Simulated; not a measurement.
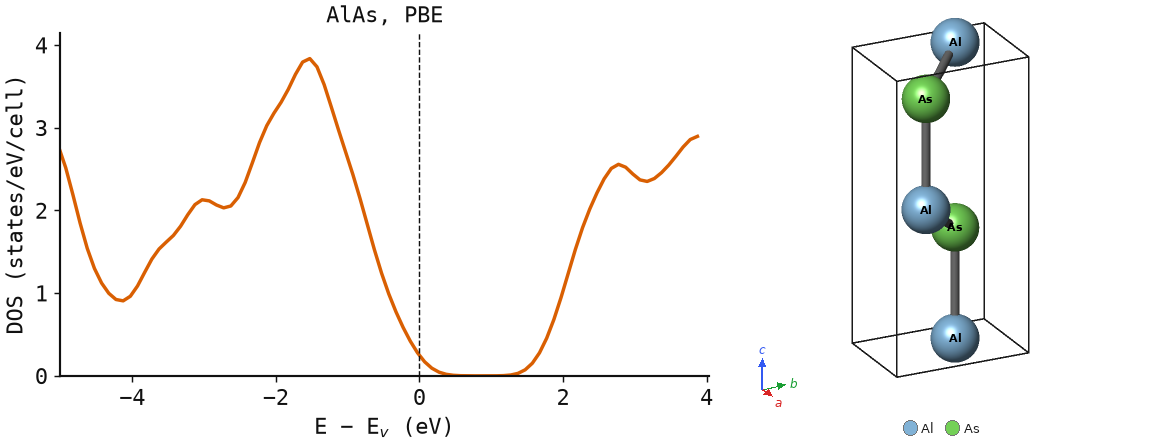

Density of states, beside the structure. Energies are counted from the top of the valence band. The DOS curve is built from the levels of the k mesh with Gaussians 0.55 eV wide, which also blur the band edges; ripples of that width can come from the mesh.

The material is wurtzite AlAs, space group P6_3mc, 4 atoms in the cell, relaxed with r2SCAN; a = 4.007 Å, c = 6.584 Å (hexagonal axes).

Level of theory: PBE, built-in PAW set, no spin polarisation, no spin-orbit coupling, 12×12×4 k mesh, 420 eV cutoff.

**Is there a gap at the Fermi level, and how wide?**

There is a gap; over the k points computed it is 1.72 eV.

**Where is the tallest peak of the filled states in the window?**

Within the window shown, the tallest peak of the filled states lies 1.5 eV under the valence-band top, at about 3.8 states per eV and cell.

Spin-orbit coupling is left out, which matters for As. LDA, GGA and most meta-GGA functionals understate gaps. The usual form of AlAs is zincblende.

Run time: the PBE band structure behind this (4 atoms in its input) took 9 s on 2 threads (processor not recorded). The program was a development build.
